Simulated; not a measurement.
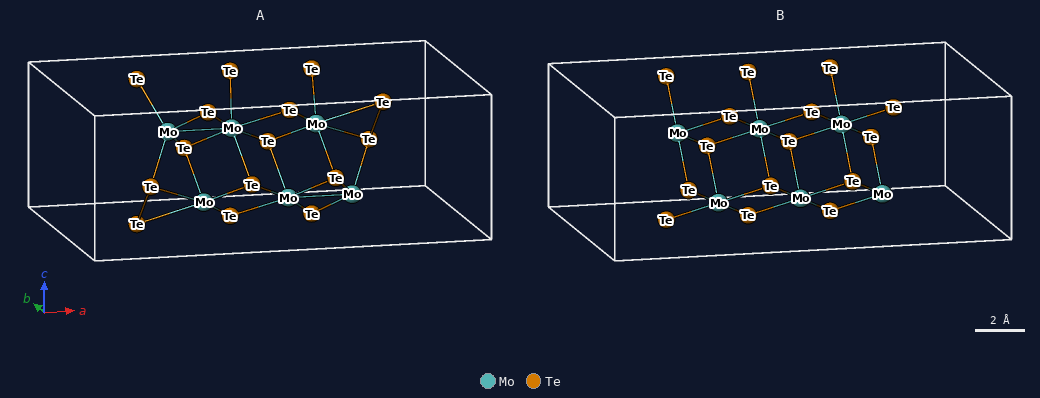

Two geometries of a wire of composition Te₂Mo, drawn at one scale. One is the start of a relaxation, the other its converged end. A ball-and-stick model of the cell of the calculation, with the vacuum cut short (origin shifted), seen slightly off an axis.

Computed with an electronic-structure code, DFT PBE, scalar-relativistic, plane waves, PAW. Set-up: plane-wave cutoff 420 eV; k-point mesh 1 × 1 × 9; occupations gaussian; smearing width 0.05 eV; no spin polarisation; cell relaxed at fixed a, b, alpha, beta, gamma; force threshold 0.02 eV/Å; at most 45 steps.

Q: Which of the two is the end point?

A: Structure A is the relaxed one. Case: armchair ribbon, 6 formula units a period. The largest moves relative to the centre of the atoms, 0.92 Å, are those of Te atoms. By element the largest moves are Te 0.92 Å, Mo 0.44 Å. Along the periodic axis the drawn cell goes c 6.069 → 6.137 Å (+1.1 %). Among the contacts that change: Te–Te 4.239 → 3.093 Å, Mo–Mo 3.504 → 2.732 Å, Te–Te 3.504 → 4.210 Å, Te–Te 3.504 → 3.999 Å. New bonds form, among them: Mo–Mo (3.50 → 2.73 Å). Bond angles that change, for instance: Te–Mo–Te 180.0° → 132.9°, Te–Mo–Te 100.9° → 62.3°, Te–Mo–Te 100.9° → 124.4°. The energy falls by 4.355 eV per cell of the calculation in 10 accepted moves (11 points after the start). The largest force component goes from 3.5 to 0.012 eV/Å. At 1 point the geometry stayed and the basis and grid were re-selected for the new cell (energy shift of 0.9 meV per cell of the calculation at most each time).

Run time: the PBE cell relaxation behind this (18 atoms in its input) took 4.4 min of wall time on 4 threads of Intel Xeon Platinum 8488C (Sapphire Rapids), with a peak memory of 4.7 GiB. Launch command: `dft run input.yaml --threads 4 --pin off --max-ram 11264MiB --backend cpu --events-out ev --progress --plain --runs-dir out`. The host was shared with other jobs. The program was a development build.
